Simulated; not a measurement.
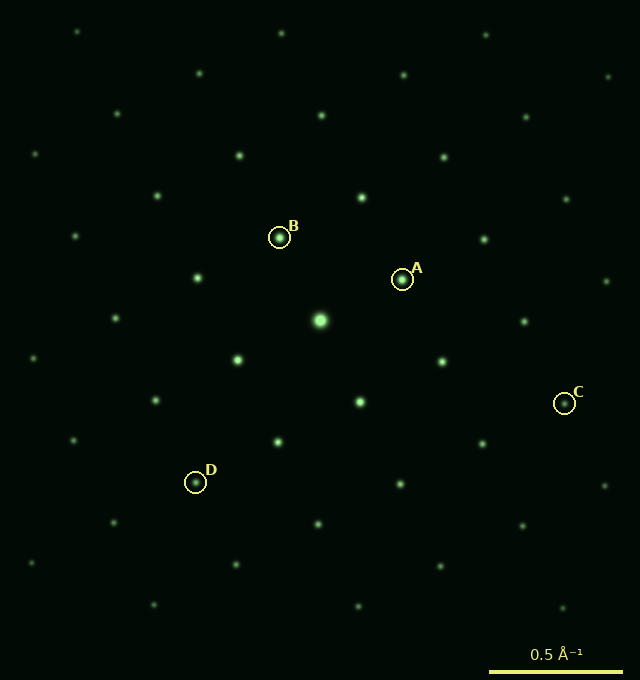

Kinematic zone-axis pattern, calculated for 80 keV electrons with B = 0.8 Å². The zone axis points towards the electron source and the pattern is seen from the source side.

Crystal: Pr, space group Im-3m (No. 229), a = 4.10 Å. Structure: the input geometry of an electronic-structure calculation (not necessarily at equilibrium); the starting structure was generated, so it need not be a known form of this composition.

```
Pr
1.0
     4.10312    0.00000    0.00000
     0.00000    4.10312    0.00000
     0.00000    0.00000    4.10312
Pr
2
Direct
  0.00000 0.00000 0.00000
  0.50000 0.50000 0.50000
```

Spot A is indexed -1 -1 0 and spot B 1 -1 0.

Q: Give hkl for C, D.

A: C = 2A − 2B = -4 0 0 (d = 1.026 Å). D = −2A − B = 1 3 0 (d = 1.298 Å).

Q: Give [uvw].

A: The cross product of A and B is parallel to [001]; every spot obeys hu + kv + lw = 0.

Q: What are the spacings of A and B and the angle between them?

A: d(A) = 2.901 Å, d(B) = 2.901 Å, and the angle is 90.0°.

Timing: the PBE+U single point behind this took 1.3 s on 4 threads (processor not recorded). The program was a development build.
